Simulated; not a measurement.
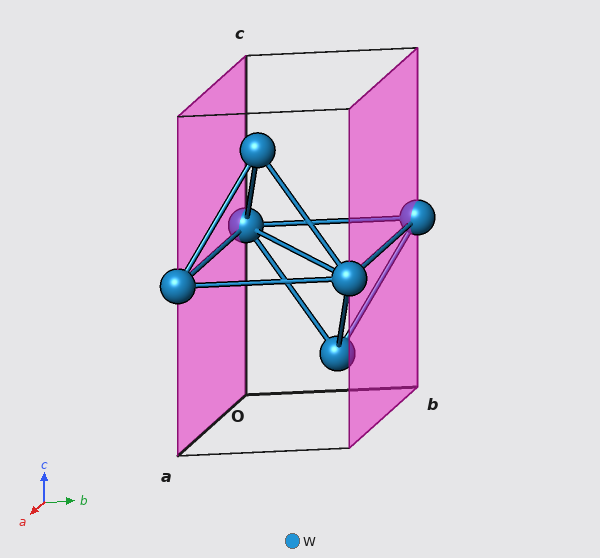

For W, the end point of a relaxation with DFT PBE, scalar-relativistic, plane waves, PAW; the starting structure was generated, so it need not be a known form of this composition: every member of one family of equally spaced planes, hx + ky + lz = a whole number, that cuts the unit cell is shaded (one member passes through the origin O). Symmetry computed with spglib at a tolerance of 0.002 Å; standard conventional cell.

a = 3.000 Å, b = 3.000 Å, c = 6.382 Å, α = 90.00°, β = 90.00°, γ = 120.00°.

Question: Index the planes.

Answer: (0 1 0), in four indices (0 1 −1 0); the opposite sign names the same planes. The member next to the origin meets the axes a never, b at 1, c never.

Question: What is the spacing?

Answer: d = 2.598 Å.

Question: Which atoms of the cell lie in these planes (within 0.03 Å)?

Answer: 1 of the 3 W.

Question: The space group is R-3m, No. 166, hexagonal axes. How many reflections hkl are equivalent to this one (itself included), and does it occur?

Answer: 6 reflections are equivalent in the Laue class -3m. The reflection is systematically absent, by the centring.

Timing: the PBE cell relaxation behind this took 70 s of wall time on one thread (processor not recorded). The program was a development build.
